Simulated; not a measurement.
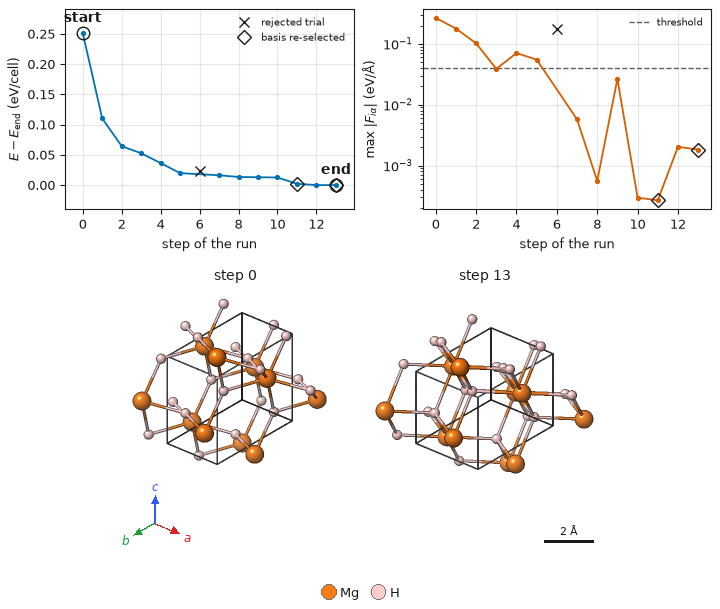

First and last geometry of a relaxation of a crystal of MgH2 (a generated structure, set up in Imm2) (coarse preliminary run), with the history of the run. A ball-and-stick model of the conventional cell (2 times the calculation's cell), seen from a free direction. Lengths and directions refer to the drawn axes.

The calculation used DFT PBE, scalar-relativistic, plane waves, PAW.

Input
```yaml
crystal:
  lattice:
    - [-1.34808434, 2.37615777, 2.05213045]
    - [1.34808434, -2.37615777, 2.05213045]
    - [1.34808434, 2.37615777, -2.05213045]
  atoms:
    - { symbol: Mg, position: [0.36561842, 0.86561842, 0.5] }
    - { symbol: H, position: [0.97895688, 0.22392347, 0.75503341] }
    - { symbol: H, position: [0.46889005, 0.22392347, 0.24496659] }
basis:
  ecutwfc: 420
kpoints:
  mp_grid: { grid: [8, 8, 8] }
hamiltonian:
  xc: pbe
scf:
  occupations: { method: gaussian, width: 0.1 }
  lower_state_search: "off"
output:
  forces: true
  stress: true
  eigenvalues: true
relax:
  adjacent_minimum: "off"
  f_tol: 0.04
  max_steps: 70
  cell: { stress_tol: 0.4 }
```

Command:
```bash
dft run input.yaml --threads 1 --pin off --max-ram 2560MiB --backend cpu --events-out ev --progress --plain --runs-dir out
```

Read the history and describe the run.

Answer. It converged. Mg1 moves most relative to the cell: 0.32 Å along −c. By element the largest moves are Mg 0.32 Å, H 0.16 Å. Cell: a 2.696 → 3.332 Å (+23.6 %), b 4.752 → 4.758 Å (+0.1 %), c 4.104 → 3.392 Å (−17.4 %). Volume +2.2 %. Near-neighbour distances that change, for instance: Mg1–H2 2.899 → 2.069 Å, Mg1–Mg1 2.696 → 3.332 Å, Mg1–H2 (another image) 1.874 → 2.049 Å, Mg1–H2 (another image) 1.906 → 2.069 Å. New near contacts form: Mg1–H2 (2.90 → 2.07 Å), Mg1–H3 (2.90 → 2.07 Å). Bond angles that change, for instance: H2–Mg1–H3 143.8° → 180.0°, Mg1–H3–Mg1 129.4° → 109.5°, H2–Mg1–H2 129.4° → 109.5°. The space group (tolerance 0.01 Å) goes from Imm2 (No. 44) to Immm (No. 71). The energy falls by 0.251 eV per cell of the calculation in 10 accepted moves (13 points after the start). The largest force component goes from 0.27 to 0.0018 eV/Å. The pressure goes from 10.81 to 0.01 GPa. The line search rejected the trial step at point 6 of the run, counted from 0. At 2 points the geometry stayed and the basis and grid were re-selected for the new cell (energy shift of 10.5 meV per cell of the calculation at most each time).

The PBE cell relaxation behind this (3 atoms in its input) took 45 s on one thread of Arm Neoverse V1, with a peak memory of 0.3 GiB. The host was shared, and the program was a development build.
